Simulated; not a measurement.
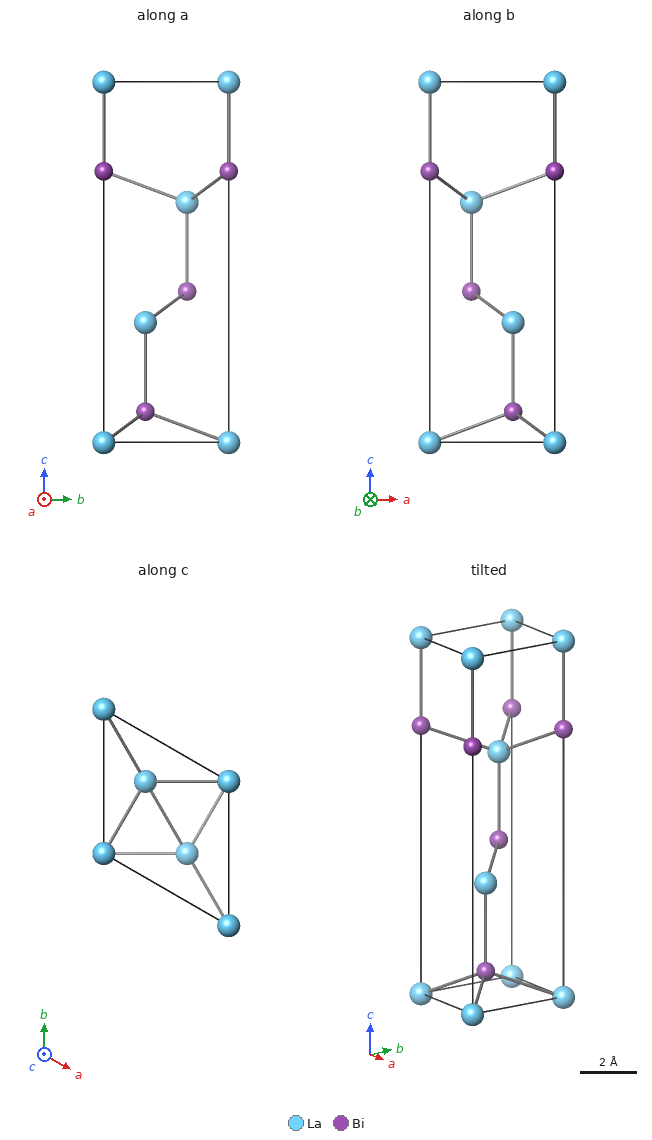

A ball-and-stick rendering, viewed along the a axis, along the b axis, along the c axis and slightly off an axis. The box is the conventional unit cell; atoms on or close to its faces, edges and corners are drawn wherever they repeat.

Lattice parameters: a = 5.2241 Å, b = 5.2241 Å, c = 13.0524 Å, α = 90.000°, β = 90.000°, γ = 120.000°.

**Set out the cell and atoms as a CIF with its space group and independent sites, with free fractional coordinates to two decimals.**

```cif
data_structure
_symmetry_space_group_name_H-M 'R 3 m :H'
_symmetry_Int_Tables_number 160
_cell_length_a 5.2241
_cell_length_b 5.2241
_cell_length_c 13.0524
_cell_angle_alpha 90.000
_cell_angle_beta 90.000
_cell_angle_gamma 120.000
_cell_volume 308.50
loop_
_atom_site_label
_atom_site_type_symbol
_atom_site_symmetry_multiplicity
_atom_site_Wyckoff_symbol
_atom_site_fract_x
_atom_site_fract_y
_atom_site_fract_z
_atom_site_occupancy
La1 La 3 a 0.6667 0.3333 0.33 1
Bi1 Bi 3 a 0.6667 0.3333 0.08 1
```

The model was built from a structure type filled with these elements by a generator (whether the compound takes this form wasn't checked). The cell was then strained or its atoms displaced on purpose. The program was used for an electronic-structure calculation on it.

The HSE06 single point behind this (2 atoms in its input) took 65 s of wall time on 2 threads (processor not recorded). Command: `dft run input.yaml --threads 2 --pin off --max-ram 2211MiB --backend cpu --events-out ev --progress --plain --runs-dir out`. The program was a development build.
